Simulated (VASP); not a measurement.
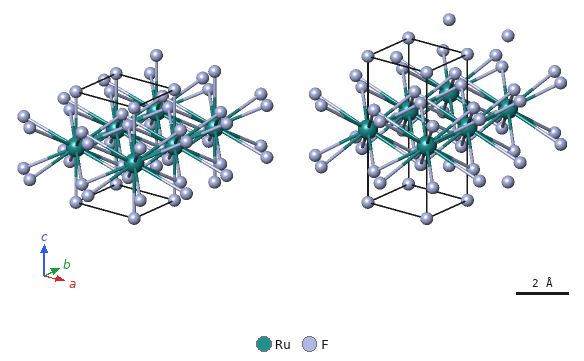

Two geometries of crystalline RuF₅ (a generated structure, set up in P6/mmm), drawn at one scale. One is the start of a relaxation, the other its converged end. Style: ball-and-stick. Shown: the cell of the calculation, repeated 1 × 2 × 1 with one cell outlined, slightly off an axis.

Theory: Kohn-Sham DFT of a periodic cell, PBE, VASP PAW PBE potentials, recommended (VASP 6.6.1). Settings: plane-wave cutoff 520 eV; k-point mesh 4 × 4 × 3; occupations gaussian; smearing width 0.15 eV; no spin polarisation.

Which geometry has the lower energy?

Answer. The left one is the relaxed one. The run lets cell and atoms move. The largest moves relative to the cell, 0.11 Å, are those of F atoms. Ru stays in place. The volume changes by −25.6 %, with a = b 3.891 → 3.854 Å (−1.0 %), c 5.804 → 4.399 Å (−24.2 %). Among the contacts that change: F–Ru 2.902 → 2.200 Å, F–Ru 2.557 → 2.452 Å. New near contacts form, among them: F–Ru (2.90 → 2.20 Å). The space group stays P6/mmm (No. 191). The energy falls by 1.449 eV per cell of the calculation in 11 geometry steps. The largest force component goes from 1.1 to 0.0091 eV/Å. Pressure: −15.18 GPa at the start and 0.73 GPa at the end. The volume changes by over a tenth within one run on a fixed set of plane waves, so the end point should be relaxed again from the new cell. It ran on 1 thread of Intel(R) Xeon(R) Platinum 8488C (Sapphire Rapids), on a shared host.

The PBE cell relaxation behind this (6 atoms in its input) needed 1.9 min of wall time on one MPI rank of Intel Xeon Platinum 8488C (Sapphire Rapids). Command: `mpirun -np 1 vasp_std > vasp.out`. The machine was shared with other jobs, which can slow a run.
